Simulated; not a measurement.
System: PbSe.

```
Pb Se
1.0
     4.39687   -4.39687    0.00000
     4.39687    4.39687    0.00000
     0.00000    0.00000    6.21817
Pb Se
4 4
Direct
  0.00000 0.00000 0.00000
  0.50000 0.00000 0.50000
  0.50000 0.50000 0.00000
  0.00000 0.50000 0.50000
  0.50000 0.00000 0.00122
  0.00000 0.00000 0.50122
  0.00000 0.50000 0.00122
  0.50000 0.50000 0.50122
```

Space group I4mm; a structure generated by program, which may or may not match a known phase.

All numbers below come from DFT r2SCAN, scalar-relativistic, plane waves, PAW.

### What will maps of the valence pseudo-density and electron localisation function show?

Pb–Se (3.11 Å): the density is about 0.2 e/Å³ at the midpoint; the ELF is about 0.30 at the midpoint.
Bader's partition of the density gives Pb +0.96 and Se −0.96 e.

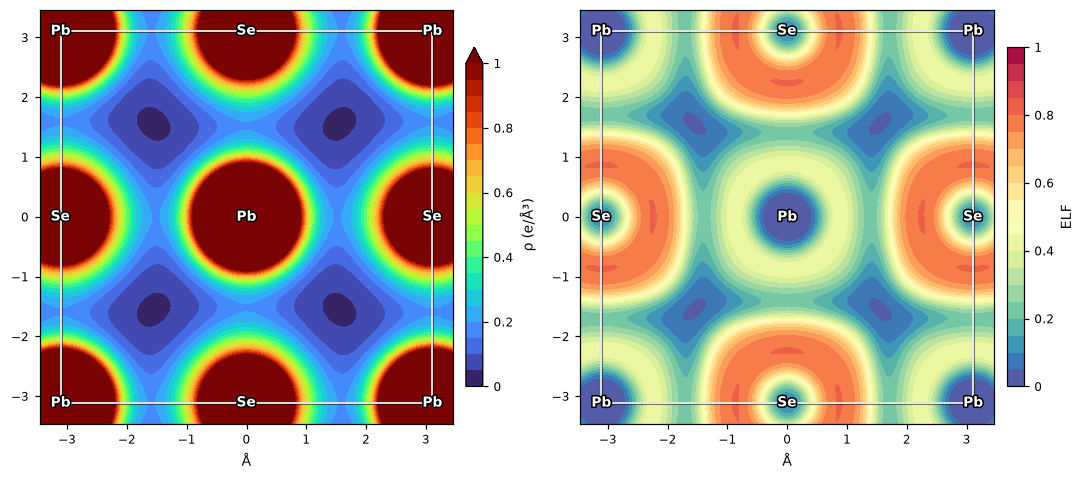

Computed valence pseudo-density and electron localisation function on the (001) plane of the standardised cell, in this order. 

Core electrons are frozen (PAW), and the valence fields are smoothed inside the atomic spheres.

The r2SCAN single point behind this (2 atoms in its input) took 3.1 min on one thread of Arm Neoverse V1, with a peak memory of 0.82 GiB. The command was `dft run input.yaml --threads 1 --pin off --max-ram 2560MiB --backend cpu --events-out ev --progress --plain --runs-dir out`. The host was shared, so the time is rough. The program was a development build.
